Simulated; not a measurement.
Run report: HfSi2, single-point calculation

HfSi2 (Cmcm, 6 atoms in the cell), computed with DFT, PBE, plane waves, PAW, spin-orbit coupling, Ueff = 4 eV on Hf d.

The structure was built on a prototype by a generator; it need not be a known phase. Figures and captions count atoms from 1; the log counts them from 0 in places.

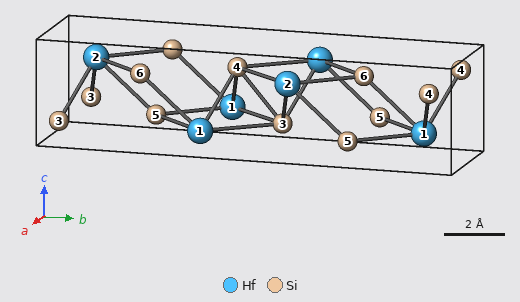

The input geometry (ball-and-stick view of the cell 2 times as large as that of the calculation, set on its symmetry axes, seen slightly off an axis; atoms are numbered from 1 in the order of the input).

**Input file**
```yaml
crystal:
  lattice:
    - [1.8305822397, -7.2700961312, 0.0]
    - [1.8305822397, 7.2700961312, 0.0]
    - [0.0, 0.0, 3.6592604413]
  atoms:
    - { symbol: Hf, position: [0.6052735625, 0.3947264375, 0.25] }
    - { symbol: Hf, position: [0.3947264375, 0.6052735625, 0.75] }
    - { symbol: Si, position: [0.9457229409, 0.0542770591, 0.25] }
    - { symbol: Si, position: [0.0542770591, 0.9457229409, 0.75] }
    - { symbol: Si, position: [0.2501556423, 0.7498443577, 0.25] }
    - { symbol: Si, position: [0.7498443577, 0.2501556423, 0.75] }
basis:
  ecutwfc: "550 eV"
  ecutrho_ratio: 4
kpoints:
  mp_grid: { grid: [8, 8, 8] }
hamiltonian:
  xc: pbe
  hubbard: { sites: [{ species: Hf, l: d, u_eff: 4.0 }], double_counting: amf }
scf:
  occupations: { method: gaussian, width: 0.05 }
output:
  forces: true
  stress: true
magnetization:
  noncollinear: true
  spin_orbit: true
```

Hardware: 8 threads of Intel Xeon @ 2.50GHz (Skylake/Cascade Lake), 32 GiB of memory available, shared host.

Launch command:
```bash
dft run input.yaml --threads 8 --pin off --max-ram 15360MiB --backend cpu --events-out ev --progress --plain --runs-dir out
```

**Log**
```
basis.fft_grid_basis auto: the FFT boxes are laid along the combinations [[1, 1, 0], [0, 1, 0], [0, 0, 1]] of the cell's own vectors, 3.661, 7.497 and 3.659 Å long. The dense box has 30×60×30 points. Along the cell's own vectors, as sized, it would have 60×60×30, 2.00 times as many. Of the 8 symmetry operations that the crystal satisfies within crystal.symmetry.tolerance (time reversal apart; of a slab, those that keep its plane) the dense box along the cell's own vectors carries 8, and the one as laid loses 4 of those. basis.fft_grid_basis: typed keeps the cell's own vectors: state it where this run's energies or levels are differenced outside the engine with another run's, or held beside a run that keeps those vectors.
Hf: projections on atomic orbitals take those of the free atom [Kr 4d10] 4f14 5s2 5p6 5d2 6s2, of charge +0.00 (hamiltonian.pseudopotentials.projection_atoms); the dataset's partial waves leave at most 1.3e-6 of an orbital's norm unspanned inside its sphere
Si: projections on atomic orbitals take those of the free atom [Ne] 3s2 3p2, of charge +0.00 (hamiltonian.pseudopotentials.projection_atoms); the dataset's partial waves leave at most 5.1e-12 of an orbital's norm unspanned inside its sphere
Engine: dft, x86_64-unknown-linux-gnu
Pseudopotentials: kind: paw_fr
Pseudopotential: Hf, paw_fr, valence charge 26, recommended cutoff 420 eV (normal), Hf.paw#standard-fr
Pseudopotential: Si, paw_fr, valence charge 4, recommended cutoff 420 eV (normal), Si.paw#standard-fr
Functional definition: PBE
  parameter kappa = 0.804
  parameter beta = 0.06672455060314922
  exchange = pbe_x(kappa = kappa, mu = beta*pi^2/3)
  correlation = pbe_c(beta = beta)
non-collinear run that drives no moment, with spin-orbit: no starting moment large enough to seed its density (crystal.atoms[].spin), no starting occupations that ask for one, no magnetisation constraint and no magnetic field, so the semilocal B_xc is pinned to zero
Crystal: 6 atoms, lattice volume = 97.399 Å³
Basis set: ecut = 550 eV, 2817 PW (Γ), FFT grids on a1+a2, a2, a3, exchange–correlation on 60×120×60 points (8 copies of the dense FFT grid, shifted against one another)
Bands: 82, of which v1, the nominal top of the filled ones, is band 68 counted from 1 (67 counted from 0)
Symmetry: 8 space group operations + 8 with time reversal
Magnetic group: BNS 63.458 (UNI 556), of the structure as read, at distance tolerance 4.6e-5 Å
k-points: 105 of 512
Projection manifold: j_resolved (fully-relativistic pseudo-atomic orbitals)
Non-local potential: Hf, projectors of the file, l = 0: 3, l = 1: 4, l = 2: 4, l = 3: 6
Non-local potential: Si, projectors of the file, l = 0: 2, l = 1: 4, l = 2: 4
PAW form: soft (Blöchl's): semilocal exchange-correlation on the pseudo side does not see the compensation charge
PAW one-centre angular grid: Hf, 590 points (default); XC on 64 Gauss nodes
PAW one-centre angular grid: Si, 110 points (default); XC on 64 Gauss nodes
Initial density: superposition of atomic densities (chi_scale 0.1, normalization cell, long waves kept (reshape's long-wave potential 0.07 eV rms))
Initial wavefunctions: pseudopotential atomic-orbital guess
Functional: x = pbe(κ = 0.804, μ = 0.2195149727645171), c = pbe(β = 0.06672455060314922)
SCF iter   1: F=—  HF=-34027.027396 eV  |F-HF|=—  |Δ(HF+E_count)|=         —  Δρ=3.51e-2  dr2=2.30e0  dr2_m=0.00e0 (ungated)  ethr=3.10e-3  |M|=0.00e0 ∫|m|=0.00e0 μB  |m|>n=0.0e0 m-floor=0.0e0 τ_xc=0.0e0  β_m=0.30  ⟨swp⟩=6.0  Hψ=38547  notcnv=0  defer=19
preconditioner: auto → Kerker (q_TF=auto, 2.570 Å⁻¹)  [metal: Δε(μ)=0.020 eV  Ē_g=13.462 eV  σ=0.050 eV  W_gap=0.22  n_scr=30 (ndim 8)  ℏωp=29.1 eV  f_vac=0.000  D(μ)=1.61/eV (n_scr^D=4)]
spin=Noncollinear: Kerker preconditioning applied to the charge; magnetization (m_x, m_y, m_z) channels mix plain (no charge-response kernel on spin).
SCF iter   2: F=—  HF=-34026.882975 eV  |F-HF|=—  |Δ(HF+E_count)|=   1.44e-1  Δρ=2.71e-2  dr2=1.43e0  dr2_m=0.00e0 (ungated)  ethr=3.10e-3  |M|=0.00e0 ∫|m|=0.00e0 μB  |m|>n=0.0e0 m-floor=0.0e0 τ_xc=0.0e0  β_m=0.65  ⟨swp⟩=1.0  Hψ=9975  notcnv=0  defer=38
SCF iter   3: F=—  HF=-34026.663286 eV  |F-HF|=—  |Δ(HF+E_count)|=   2.20e-1  Δρ=5.08e-3  dr2=5.74e-2  dr2_m=0.00e0 (ungated)  ethr=2.10e-3  |M|=0.00e0 ∫|m|=0.00e0 μB  |m|>n=0.0e0 m-floor=0.0e0 τ_xc=0.0e0  β_m=0.82  ⟨swp⟩=2.4  Hψ=10469  notcnv=0  defer=56
SCF iter   4: F=—  HF=-34026.661138 eV  |F-HF|=—  |Δ(HF+E_count)|=   2.15e-3  Δρ=2.46e-3  dr2=8.12e-3  dr2_m=0.00e0 (ungated)  ethr=8.45e-5  |M|=0.00e0 ∫|m|=0.00e0 μB  |m|>n=0.0e0 m-floor=0.0e0 τ_xc=0.0e0  β_m=0.65  ⟨swp⟩=2.1  Hψ=16996  notcnv=0  defer=810
SCF iter   5: F=—  HF=-34026.653484 eV  |F-HF|=—  |Δ(HF+E_count)|=   7.65e-3  Δρ=8.16e-4  dr2=9.58e-4  dr2_m=0.00e0 (ungated)  ethr=1.19e-5  |M|=0.00e0 ∫|m|=0.00e0 μB  |m|>n=0.0e0 m-floor=0.0e0 τ_xc=0.0e0  β_m=0.72  ⟨swp⟩=2.0  Hψ=15228  notcnv=0  defer=810
SCF iter   6: F=—  HF=-34026.653310 eV  |F-HF|=—  |Δ(HF+E_count)|=   1.75e-4  Δρ=4.41e-4  dr2=2.51e-4  dr2_m=0.00e0 (ungated)  ethr=1.41e-6  |M|=0.00e0 ∫|m|=0.00e0 μB  |m|>n=0.0e0 m-floor=0.0e0 τ_xc=0.0e0  β_m=0.86  ⟨swp⟩=2.0  Hψ=12544  notcnv=0  defer=810
SCF iter   7: F=—  HF=-34026.653295 eV  |F-HF|=—  |Δ(HF+E_count)|=   1.49e-5  Δρ=7.00e-5  dr2=6.50e-6  dr2_m=0.00e0 (ungated)  ethr=3.70e-7  |M|=0.00e0 ∫|m|=0.00e0 μB  |m|>n=0.0e0 m-floor=0.0e0 τ_xc=0.0e0  β_m=0.93  ⟨swp⟩=2.1  Hψ=11296  notcnv=0  defer=810
SCF iter   8: F=—  HF=-34026.653310 eV  |F-HF|=—  |Δ(HF+E_count)|=   1.56e-5  Δρ=1.48e-5  dr2=2.17e-7  dr2_m=0.00e0 (ungated)  ethr=9.56e-9  |M|=0.00e0 ∫|m|=0.00e0 μB  |m|>n=0.0e0 m-floor=0.0e0 τ_xc=0.0e0  β_m=0.97  ⟨swp⟩=2.0  Hψ=15000  notcnv=0  defer=810
SCF iter   9: F=-34026.653310 eV  HF=-34026.653310 eV  |F-HF|=7.34e-9  |Δ(HF+E_count)|=   6.64e-8  Δρ=3.48e-6  dr2=1.51e-8  dr2_m=0.00e0 (ungated)  ethr=1.47e-10  |M|=0.00e0 ∫|m|=0.00e0 μB  |m|>n=0.0e0 m-floor=0.0e0 τ_xc=0.0e0  ⟨swp⟩=4.0  Hψ=30396  notcnv=0
SCF 1 converged in 9 iterations: F = -34026.653310 eV  dr2 = 1.51e-8
  greatest PAW one-centre occupation: 0.998 electrons in one spin orbital (limit 2), on the Hf atom at site 1 (counted from 0), in its partial waves of l = 0
SCF converged after 9 iterations
Magnetization: |M| = 0.0000 μB,  M = (+0.0000, +0.0000, +0.0000) μB
Absolute magnetization: 0.0000 μB (∫|m|)
  site 0: m = (+0.0000, +0.0000, +0.0000) μB, |m| = 0.0000 μB  (R = 1.11 Å)
  site 1: m = (+0.0000, +0.0000, +0.0000) μB, |m| = 0.0000 μB  (R = 1.11 Å)
  site 2: m = (+0.0000, +0.0000, +0.0000) μB, |m| = 0.0000 μB  (R = 1.00 Å)
  site 3: m = (+0.0000, +0.0000, +0.0000) μB, |m| = 0.0000 μB  (R = 1.00 Å)
  site 4: m = (+0.0000, +0.0000, +0.0000) μB, |m| = 0.0000 μB  (R = 1.07 Å)
  site 5: m = (+0.0000, +0.0000, +0.0000) μB, |m| = 0.0000 μB  (R = 1.07 Å)
Free energy (F): -34026.653310 eV
Harris-Foulkes:  -34026.653310 eV  (|F-HF|=7.34e-9)
Internal energy: -34026.651629 eV  (E = F + TS)
E sigma→0 (E₀):  -34026.652470 eV
Entropy (-TS):   -0.001681 eV (-0.280 meV/atom)
Fermi energy:    15.667949 eV
--- Per-component energies (eV) ---
  E_band       = -8.083088
  E_kinetic    = 1018.700185
  E_local      = -13090.328972  (includes V_loc(G=0)·N_el)
  E_nonlocal   = -2388.805185
  E_hartree    = 6170.505894
  E_xc         = -825.385920
  E_vxc        = -726.743072  (∫ρ·V_xc dr)
  E_hubbard    = -0.075864  (on-site DFT+U / exact-exchange correction)
  E_vhub       = -0.151736  (the Hubbard potential's part of the band-sum identity)
  E_paw        = -15942.519939  (= ΣΔE_a)
  E_vpaw       = 2838.246034  (= ΣTr[D̂ρ^β])
  E_aug_tail   = 0.000008  (compensation charges beyond the density's cutoff)
  E_ewald      = -8968.741835
  E_smearing   = -0.001681  (= −TS)
  E_closure    = 0.000000  (closes the sum)
  Σ components = -34026.653310   (vs F -34026.653310, Δ=0.00e0)
DFT+U double counting: amf (around mean field; hamiltonian.hubbard.double_counting)
--- Hubbard shell moments (per corrected site; Tr N, ν in electrons; μ in μ_B) ---
  shell 0: Tr N=3.4925  μ_S=(+0.0000, -0.0000, +0.0000)  μ_L=(+0.0000, +0.0000, +0.0000)  μ=(+0.0000, +0.0000, +0.0000)  ν=0.0560 along (+1.000, +0.000, +0.000)
  shell 1: Tr N=3.4925  μ_S=(+0.0000, -0.0000, +0.0000)  μ_L=(+0.0000, +0.0000, -0.0000)  μ=(+0.0000, +0.0000, -0.0000)  ν=0.0560 along (+1.000, +0.000, +0.000)
--- Forces (eV/Å), atoms counted from 1 ---
  atom   1  Hf     0.00000000     0.05984735     0.00000000
  atom   2  Hf     0.00000000    -0.05984735     0.00000000
  atom   3  Si     0.00000000     0.09352347     0.00000000
  atom   4  Si     0.00000000    -0.09352347     0.00000000
  atom   5  Si     0.00000000     0.01026531     0.00000000
  atom   6  Si     0.00000000    -0.01026531     0.00000000
  max |Σ_I F_I| component: 0.00e0 eV/Å
--- Stress (GPa, compression-positive) ---
        1.188006       0.000000       0.000000
        0.000000       0.834596       0.000000
        0.000000       0.000000       1.068770
  P = ⅓ Tr σ = 1.0305 GPa (10.305 kbar)
Occupation matrices written to [file]
```

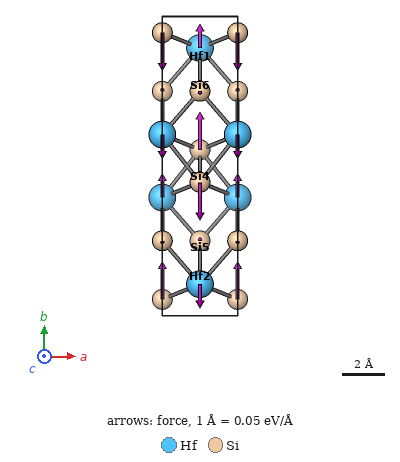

Forces on the atoms as pink arrows (ball-and-stick view of the cell 2 times as large as that of the calculation, set on its symmetry axes, along the c axis; atoms are numbered from 1 in the order of the input). The largest act on Si3, Si4 (0.09 eV/Å); Hf1, Hf2 (0.06 eV/Å). The geometry is not a stationary point of this energy.

**Summary**

- outcome: converged
- space group (tolerance 0.01 Å): Cmcm (63)
- electrons treated: 68
- free energy: −34026.6533 eV
- Fermi energy: 15.668 eV
- net moment of the cell: 0.00 μB
- integrated absolute moment: 0.00 μB
- pressure: 1.03 GPa
- largest force (length of the vector): 0.094 eV/Å
- wall time: 59 s (CPU time 7.2 min)
- peak memory: 4.3 GiB

**Remarks**

Settings chosen away from the usual ones: basis.ecutwfc = "550 eV", hamiltonian.hubbard = {"sites": [{"species": "Hf", "l": "d", "u_eff": 4.0}], "double_counting": "amf"}.
